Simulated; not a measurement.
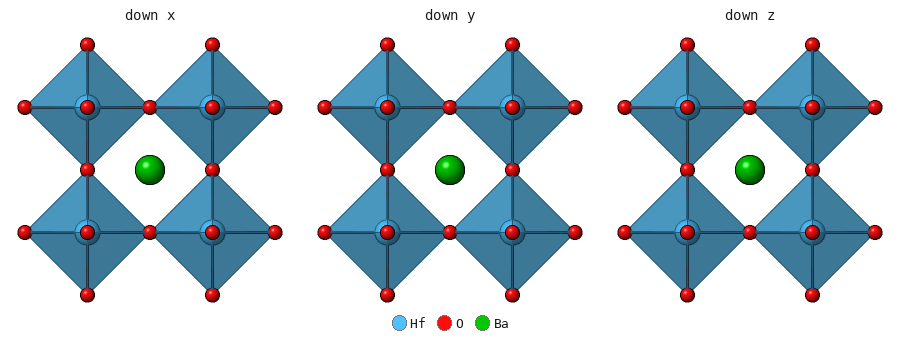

Blocks of 2 × 2 × 2 octahedra, seen down the three pseudocubic axes x, y and z (centre-to-centre directions).

System BaHfO3; source of the atomic positions: the end point of a relaxation with the program, DFT, PAW plane waves, r2scan; the starting structure was generated, so it need not be a known form of this composition.

**Which atoms centre the octahedra, which link them, and which fill the cavities?**

Hf at the centres, O at the shared corners, Ba in the cavities: a perovskite-type framework of corner-sharing octahedra.

**Give the tilt system in Glazer's notation, with the angles.**

The octahedra are not tilted (under 0.5° about every axis): a⁰a⁰a⁰.

**What are the Hf–O–Hf angles?**

Along x: 180.0°; along y: 180.0°; along z: 180.0°.

**Which space group does the whole structure have?**

Pm-3m (No. 221).

Run time: the run behind this (5 atoms in its input) took 40 s of wall time on 2 threads of AMD EPYC 7R13 (Zen 3). The host was shared, and the program was a development build.
